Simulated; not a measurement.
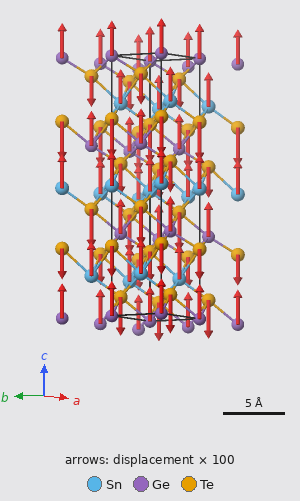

A relaxation of solid SnGeTe2 (a generated structure, set up in R3m). The starting structure is drawn; red arrows show the displacements (the part carried along by the change of the cell is left out), 100 times their true length.

Style: ball-and-stick. Shown: the conventional cell (3 times the calculation's cell), repeated 2 × 2 × 1 with one cell outlined, from a free direction. Lengths and directions refer to the drawn axes.

These are results of DFT PBE, scalar-relativistic, plane waves, PAW, not measurements. (plane-wave cutoff 420 eV; k-point mesh 12 × 12 × 12; occupations gaussian; smearing width 0.02 eV; no spin polarisation; cell relaxed at fixed volume; force threshold 0.01 eV/Å; at most 30 steps)

**What did the optimiser do to the structure, and how much energy did it gain?**

The atom that moves furthest relative to the cell is a Te atom (0.033 Å along −c). By element the largest moves are Te 0.033 Å, Ge 0.030 Å, Sn 0.029 Å. The drawn cell changes at constant volume: a = b 4.326 → 4.342 Å (+0.4 %), c 21.932 → 21.771 Å (−0.7 %). Among the contacts that change: Sn–Te 3.336 → 3.297 Å, Ge–Te 3.174 → 3.135 Å, Sn–Te 3.021 → 3.056 Å, Ge–Te 2.884 → 2.915 Å. The space group stays R3m (No. 160). Over 3 accepted moves (4 points after the start) the energy falls by 4.5 meV per cell of the calculation. The largest force component goes from 0.091 to 0.0078 eV/Å. Pressure: 1.39 GPa at the start and 1.00 GPa at the end. At 1 point the geometry stayed and the basis and grid were re-selected for the new cell (energy shift of less than 0.05 meV per cell of the calculation at most each time). The run took 4 min on 1 thread of Intel(R) Xeon(R) Platinum 8488C (Sapphire Rapids), on a shared host, peak memory 0.89 GiB.
